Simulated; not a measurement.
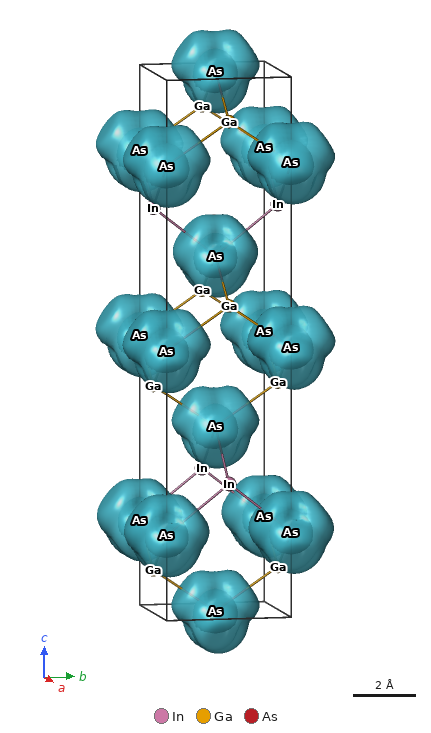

InGa$_{2}$As$_{3}$. Isosurface of the electron localisation function at 0.6 (cyan), seen slightly off an axis. Only the valence region is drawn (cores and ρ < 0.01 e/Å³ removed). Sticks mark near contacts.

Space group I-4m2; a structure generated by program, which may or may not match a known phase.

Level of theory: DFT PBE, scalar-relativistic, plane waves, PAW.

```xyz
12
Lattice="4.1582 0.0000 0.0000 0.0000 4.1582 0.0000 0.0000 0.0000 17.7657" Properties=species:S:1:pos:R:3 pbc="T T T"
In    0.0000    2.0791    4.4414
In    2.0791    0.0000   13.3243
Ga    2.0791    0.0000    7.4728
Ga    0.0000    2.0791   16.3556
Ga    2.0791    0.0000    1.4101
Ga    0.0000    2.0791   10.2929
As    2.0791    2.0791    6.0759
As    0.0000    0.0000   14.9587
As    2.0791    2.0791    0.0000
As    0.0000    0.0000    8.8828
As    0.0000    0.0000    2.8070
As    2.0791    2.0791   11.6898
```

### Where are the electrons localised?

At this value the surface marks out six regions on As in which the atom's valence shell and bonds are merged, counted in one cell of 12 atoms. Regions shared between cells count once. Profiles from the grid: Ga–As (2.50 Å): the ELF peaks at about 0.80 between the atoms. In–As (2.64 Å): the ELF peaks at about 0.75 between the atoms.

### Which way does charge flow, and how much by Bader's partition?

Electrons move from In and Ga towards As. Bader charges: In +0.73, Ga +0.67 and As −0.69 e.

The PBE single point behind this (6 atoms in its input) took 2.2 min (wall time) on 4 threads of Intel Xeon Platinum 8259CL (Skylake/Cascade Lake), with a peak memory of 1.9 GiB. Command: `dft run input.yaml --threads 4 --pin off --max-ram 8192MiB --backend cpu --events-out ev --progress --plain --runs-dir out`. The host was shared with other jobs. The program was a development build.
